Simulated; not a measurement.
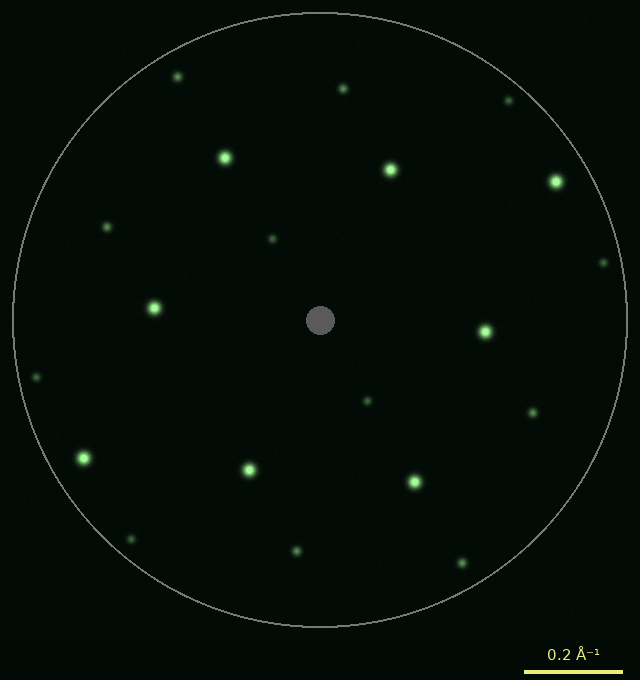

Simulated LEED pattern at 90 eV and normal incidence, from the upper face of a slab model. Spot positions follow from the surface net; brightness is a rough single-scattering estimate from the outer layers, good only for telling present from absent.

Question: What surface net do the spots show?

Answer: The spots form a rectangular reciprocal net with shortest vectors 0.193 and 0.282 Å⁻¹ at 90.0°. The primitive real-space mesh has edges 3.55 and 5.18 Å at 90.0° (or its supplement) and area 18.4 Å².

The slab has composition InAs (4 atoms a cell, 2.8 Å thick). Structure: the geometry relaxed with DFT PBE, scalar-relativistic, plane waves, PAW; the starting structure was generated, so it need not be a known form of this composition.

```
In As
1.0
     3.55239    0.00000    0.00000
     0.00000    5.17707    0.00000
     0.00000    0.00000   29.19200
In As
2 2
Direct
  0.00000 0.00136 0.33856
  0.50000 0.49864 0.33856
  0.00000 0.91042 0.24379
  0.50000 0.58958 0.24379
```

The PBE cell relaxation behind this (4 atoms in its input) took 25 min on one thread of Intel Xeon at 2.5 GHz (Skylake/Cascade Lake), with a peak memory of 0.98 GiB. The host was shared, so the time is rough. The program was a development build.
